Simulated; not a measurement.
## Al: band-structure calculation

Al (P6/mmm, 3 atoms in the cell), computed with DFT, PBE, PAW with the program's default frozen-core files, scalar-relativistic, no spin polarisation.

It belongs to a series of runs on one base structure; here: volume scaled by 1, PAW files. Figures and captions count atoms from 1; the log counts them from 0 in places.

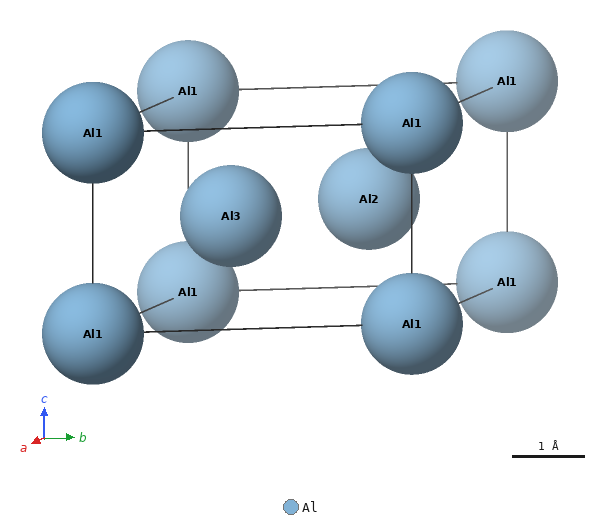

The structure (spheres-only view of the cell of the calculation, seen slightly off an axis; atoms are numbered from 1 in the order of the input).

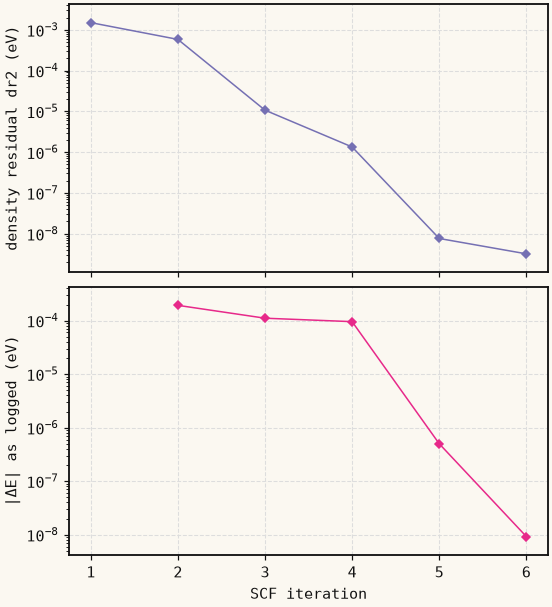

Convergence of the self-consistent field: density residual dr2 and size of the energy change against the SCF iteration. The residual falls at every step.

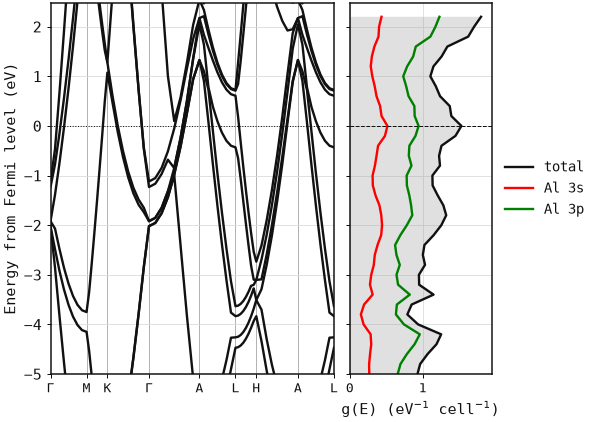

Band structure along Γ–M–K–Γ–A–L–H–A–L and density of states (projected on Löwdin-orthogonalised atomic shells), with energies from the Fermi level. Bands cross the Fermi level: a metal at this level of theory.

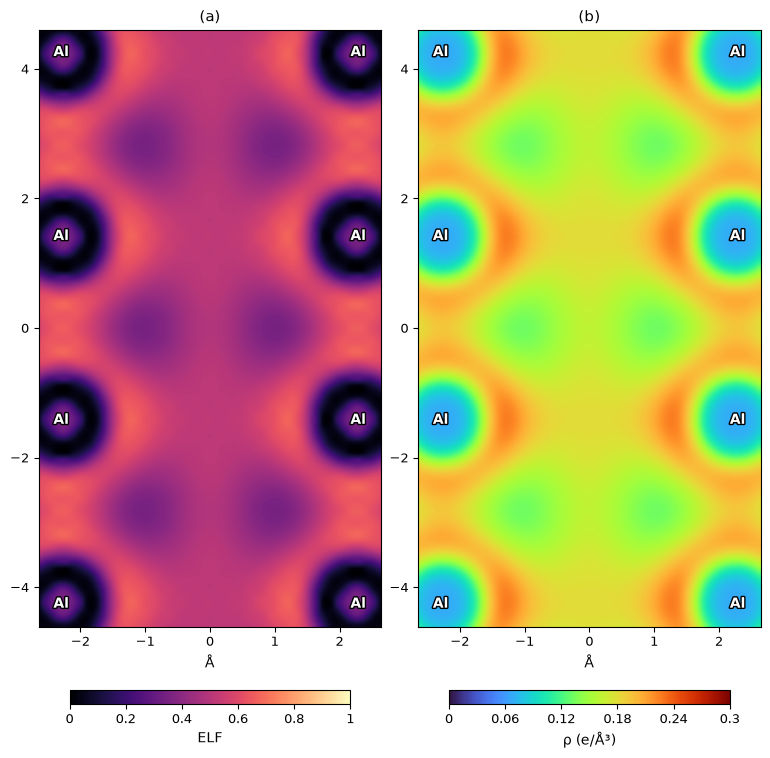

(a) ELF; (b) valence charge density (pseudo) on the (100) plane of the conventional cell. The section cuts through Al sites. Al–Al (2.84 Å): ρ is about 0.19 e/Å³ halfway; the ELF is about 0.65 at the midpoint (metallic bonding. Away from the nuclei the density in this plane falls to 0.13 e/Å³ at its lowest. The fields are those of the smooth PAW valence density.

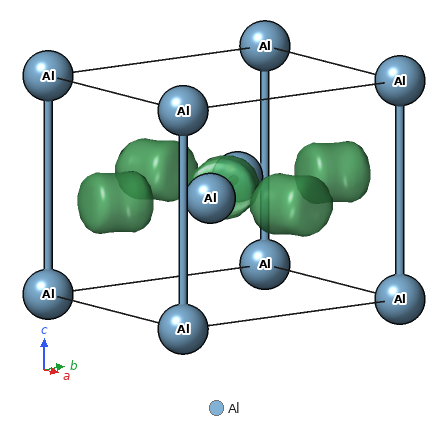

Isosurface of the electron localisation function at 0.7 (green), seen slightly off an axis. Core shells and regions of very low density are left out. Sticks mark near contacts. The outline is the cell set on symmetry axes. Along the contacts the grid gives the following. Al–Al (2.84 Å): the ELF is about 0.65 at the midpoint, as expected for metallic bonding.

The input that produced these results follows, with the program's output.

### Input file
```yaml
crystal:
  lattice:
    - [4.5831925628, 0.0, 0.0]
    - [-2.2915962814, 3.9691611899, 0.0]
    - [0.0, 0.0, 2.8375362824]
  atoms:
    - { symbol: Al, position: [0.0, 0.0, 0.0] }
    - { symbol: Al, position: [0.3333333333, 0.6666666667, 0.5] }
    - { symbol: Al, position: [0.6666666667, 0.3333333333, 0.5] }
kpoints:
  mp_grid: { grid: [8, 8, 11] }
  band_path:
    path:
      - [0.0, 0.0, 0.0]
      - [0.5, 0.0, 0.0]
      - [0.3333333333, 0.3333333333, 0.0]
      - [0.0, 0.0, 0.0]
      - [0.0, 0.0, 0.5]
      - [0.5, 0.0, 0.5]
      - [0.3333333333, 0.3333333333, 0.5]
      - [0.0, 0.0, 0.5]
      - [0.5, 0.0, 0.5]
    npoints: 8
scf:
  occupations: { method: fermi_dirac, width: 0.08 }
hamiltonian:
  xc: pbe
  pseudopotentials: { kind: paw }
output:
  forces: true
  stress: true
  eigenvalues: true
  populations: true
  dos: { projected: true, de: 0.2, e_range: [-14, 8] }
  write_density: true
  write_potential: true
  elf: true
  volumetric_format: npy
```

Launched with:
```bash
dft run input.yaml --threads 1 --pin off --max-ram 3072MiB --backend cpu --events-out ev --progress --plain --runs-dir out
```

### Output
```
Engine: dft, x86_64-unknown-linux-gnu
Pseudopotentials: kind: paw
Pseudopotential: Al, paw, valence charge 3, recommended cutoff 420 eV (normal), Al.paw
Functional definition: PBE
  parameter kappa = 0.804
  parameter beta = 0.06672455060314922
  exchange = pbe_x(kappa = kappa, mu = beta*pi^2/3)
  correlation = pbe_c(beta = beta)
Crystal: 3 atoms, lattice volume = 51.619 Å³
Basis set: ecut = 420 eV, 987 PW (Γ), exchange–correlation on 64×64×40 points (8 copies of the dense FFT grid, shifted against one another)
Bands: 9, of which v1, the nominal top of the filled ones, is band 5 counted from 1 (4 counted from 0)
Symmetry: 24 space group operations
Space group: P6/mmm (ITA 191), of the structure as read, at distance tolerance 3.7e-5 Å
k-points: 60 of 704
Non-local potential: Al, projectors of the file, l = 0: 2, l = 1: 2, l = 2: 1
PAW form: soft (Blöchl's): semilocal exchange-correlation on the pseudo side does not see the compensation charge
PAW one-centre angular grid: Al, 110 points (default); XC on 64 Gauss nodes
Initial density: superposition of atomic densities (neutral atoms: chi_scale 0, normalization atom), corrected by the library's trained network
Initial wavefunctions: pseudopotential atomic-orbital guess
Functional: x = pbe(κ = 0.804, μ = 0.2195149727645171), c = pbe(β = 0.06672455060314922)
SCF iter   1: F=—  HF=-1612.163681 eV  |F-HF|=—  |Δ(HF+E_count)|=         —  Δρ=1.57e-3  dr2=1.50e-3  ethr=1.77e-3  ⟨swp⟩=5.8  Hψ=4285  notcnv=0
preconditioner: auto → none  [metal: Δε(μ)=0.007 eV  Ē_g=7.650 eV  σ=0.080 eV  W_gap=0.02  n_scr=6 (ndim 8)  ℏωp=15.5 eV  f_vac=0.000  D(μ)=1.60/eV (n_scr^D=8)  sad-step TF]
SCF iter   2: F=—  HF=-1612.163488 eV  |F-HF|=—  |Δ(HF+E_count)|=   1.93e-4  Δρ=9.69e-4  dr2=5.82e-4  ethr=1.67e-5  ⟨swp⟩=1.2  Hψ=1043  notcnv=0
SCF iter   3: F=—  HF=-1612.163377 eV  |F-HF|=—  |Δ(HF+E_count)|=   1.11e-4  Δρ=9.21e-5  dr2=1.07e-5  ethr=6.47e-6  ⟨swp⟩=2.0  Hψ=775  notcnv=0
SCF iter   4: F=—  HF=-1612.163473 eV  |F-HF|=—  |Δ(HF+E_count)|=   9.57e-5  Δρ=2.86e-5  dr2=1.34e-6  ethr=1.19e-7  ⟨swp⟩=2.1  Hψ=787  notcnv=0
iter 5 did not close the SCF: its close was put off for the readings that it lacked (scf_convergence_deferred on its scf_iter line)
SCF iter   5: F=-1612.163473 eV  HF=-1612.163473 eV  |F-HF|=1.40e-8  |Δ(HF+E_count)|=   5.00e-7  Δρ=4.27e-6  dr2=7.64e-9  ethr=1.49e-8  ⟨swp⟩=2.4  Hψ=782  notcnv=0
SCF iter   6: F=-1612.163473 eV  HF=-1612.163473 eV  |F-HF|=2.13e-9  |Δ(HF+E_count)|=   9.21e-9  Δρ=1.88e-6  dr2=3.21e-9  ethr=8.48e-11  ⟨swp⟩=4.6  Hψ=2632  notcnv=0
SCF 1 converged in 6 iterations: F = -1612.163473 eV  dr2 = 3.21e-9
  greatest PAW one-centre occupation: 0.466 electrons in one spin orbital (limit 2), on the Al atom at site 2 (counted from 0), in its partial waves of l = 0
NSCF: frozen V_eff on 65 k-points
SCF converged after 6 iterations
Free energy (F): -1612.163473 eV
Harris-Foulkes:  -1612.163473 eV  (|F-HF|=2.13e-9)
Internal energy: -1612.130730 eV  (E = F + TS)
E sigma→0 (E₀):  -1612.147101 eV
Entropy (-TS):   -0.032742 eV (-10.914 meV/atom)
Fermi energy:    7.510477 eV
--- Per-component energies (eV) ---
  E_band       = 28.901431
  E_kinetic    = 66.577531
  E_local      = 26.937152  (includes V_loc(G=0)·N_el)
  E_nonlocal   = 31.503566
  E_hartree    = 0.341221
  E_xc         = -118.459899
  E_vxc        = -85.858718  (∫ρ·V_xc dr)
  E_paw        = -1401.940201  (= ΣΔE_a)
  E_vpaw       = -10.940521  (= ΣTr[D̂ρ^β])
  E_aug_tail   = -0.000006  (compensation charges beyond the density's cutoff)
  E_ewald      = -217.090094
  E_smearing   = -0.032742  (= −TS)
  E_closure    = -0.000000  (closes the sum)
  Σ components = -1612.163473   (vs F -1612.163473, Δ=0.00e0)
--- Forces (eV/Å), atoms counted from 1 ---
  atom   1  Al     0.00000000     0.00000000     0.00000000
  atom   2  Al     0.00000000     0.00000000     0.00000000
  atom   3  Al     0.00000000    -0.00000000     0.00000000
  max |Σ_I F_I| component: 1.33e-31 eV/Å
--- Stress (GPa, compression-positive) ---
       -0.001020       0.000000       0.000000
       -0.000000      -0.001020       0.000000
        0.000000       0.000000      -0.002713
  P = ⅓ Tr σ = -0.0016 GPa (-0.016 kbar)
--- Band table (eV; the first three rows and the last of 60) ---
  k-point 0: bands = ["-3.3358", "5.4903", "5.4903", "5.5908", "5.5908", "6.2794", "6.3909", "13.7002", "14.6492"]
  k-point 1: bands = ["-3.1844", "5.6280", "5.6280", "5.7324", "5.7324", "6.4200", "6.5355", "11.2546", "17.2627"]
  k-point 2: bands = ["-2.7315", "6.0394", "6.0394", "6.1575", "6.1575", "6.8042", "6.9634", "8.6621", "17.0255"]
  k-point 59: bands = ["3.0064", "3.0943", "4.1489", "4.7344", "4.8571", "5.8983", "10.6268", "11.8500", "13.0657"]
--- Löwdin populations: 3 sites ---
  site symbol       q [e]
     0     Al      2.8609
     1     Al      3.0023
     2     Al      3.0023
  spilling = 0.014951 (of n_electrons = 9.000000)
```

### File rho_z.tsv
```
# z_ang	rho[e/angstrom^3]
# format = dft-planar-average/11
# lattice	4.583192563	0.000000000	0.000000000
# lattice	-2.291596281	3.969161190	0.000000000
# lattice	0.000000000	0.000000000	2.837536282
# sites	3
# site	13	0.000000000	0.000000000	0.000000000
# site	13	0.000000000	2.646107460	1.418768141
# site	13	2.291596281	1.323053730	1.418768141
0.000000	1.503238e-1
0.141877	1.523662e-1
0.283754	1.583090e-1
0.425630	1.670325e-1
0.567507	1.762249e-1
0.709384	1.831034e-1
0.851261	1.860618e-1
0.993138	1.858747e-1
1.135015	1.845123e-1
1.276891	1.833979e-1
1.418768	1.830096e-1
1.560645	1.833979e-1
1.702522	1.845123e-1
1.844399	1.858747e-1
1.986275	1.860618e-1
2.128152	1.831034e-1
2.270029	1.762249e-1
2.411906	1.670325e-1
2.553783	1.583090e-1
2.695659	1.523662e-1
```

### File v_z.tsv
```
# z_ang	v_es[eV]	v_tot[eV]
# format = dft-planar-average/11
# xc	pbe
# density_cutoff_ev	1680
# datasets	Al=:simpson_from_first_knot:soft
# lattice	4.583192563	0.000000000	0.000000000
# lattice	-2.291596281	3.969161190	0.000000000
# lattice	0.000000000	0.000000000	2.837536282
# sites	3
# site	13	0.000000000	0.000000000	0.000000000
# site	13	0.000000000	2.646107460	1.418768141
# site	13	2.291596281	1.323053730	1.418768141
0.000000	5.332417e0	-4.251461e0
0.141877	5.208429e0	-4.368582e0
0.283754	4.844218e0	-4.700192e0
0.425630	4.244225e0	-5.248188e0
0.567507	3.431107e0	-5.999858e0
0.709384	2.604010e0	-6.841860e0
0.851261	2.047999e0	-7.657135e0
0.993138	1.841175e0	-8.291729e0
1.135015	1.851947e0	-8.658749e0
1.276891	1.921605e0	-8.822138e0
1.418768	1.953600e0	-8.863993e0
1.560645	1.921605e0	-8.822138e0
1.702522	1.851947e0	-8.658749e0
1.844399	1.841175e0	-8.291729e0
1.986275	2.047999e0	-7.657135e0
2.128152	2.604010e0	-6.841860e0
2.270029	3.431107e0	-5.999858e0
2.411906	4.244225e0	-5.248188e0
2.553783	4.844218e0	-4.700192e0
2.695659	5.208429e0	-4.368582e0
```

### Key numbers

- outcome: converged
- space group (tolerance 0.01 Å): P6/mmm (191)
- electrons treated: 9
- free energy: −1612.1635 eV
- Fermi energy: 7.510 eV
- pressure: 0.00 GPa
- electronic character: metal
- largest force (length of the vector): under 0.001 eV/Å
- hardware: 1 thread of Intel Xeon @ 2.50GHz (Skylake/Cascade Lake), 128 GiB of memory available, shared host
- wall time: 3.4 s
- peak memory: 0.45 GiB
